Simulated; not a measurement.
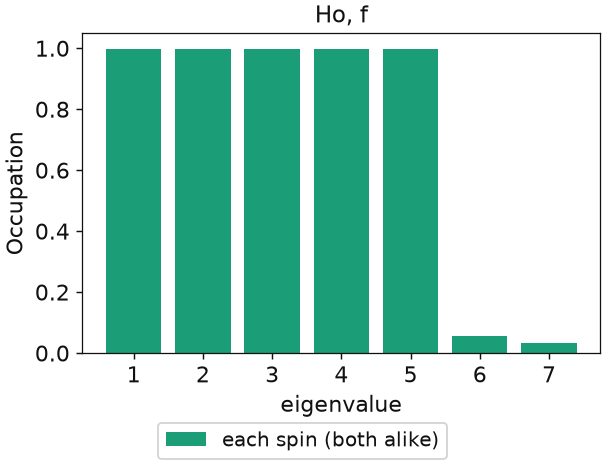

What does the plot show?

Eigenvalues of the local occupation matrix of the f shell (Löwdin-orthogonalised atomic projectors). System: HoBi$_{2}$BrO$_{4}$, space group P1, 8 atoms in the cell, a cell with substituted atoms. Computed with an electronic-structure code: DFT with PBE, PAW plane waves, Ueff = 6.02 eV on Ho f, no spin polarisation, 5×5×2 k mesh, 420 eV cutoff.

Counting eigenvalues over 0.6 as filled, Ho has 10 filled f states (f¹⁰); the eigenvalues sum to 10.2. The small eigenvalues come from mixing with neighbours' orbitals.

The open f shell carries no moment in this run, so this isn't likely the ground state. This magnetic state lies 573 meV an atom above the lowest one found. The structure was built from a prototype or by substitution, so it need not be a known phase. The atoms aren't at rest in this cell (largest force 4.2 eV/Å), so the relaxed material can differ. The cell is at 8 GPa in this functional. Spin-orbit coupling is left out, which matters for Bi and Ho.

The run behind this (8 atoms in its input) needed 80 s (wall time) on one thread (processor not recorded). The program was a development build.
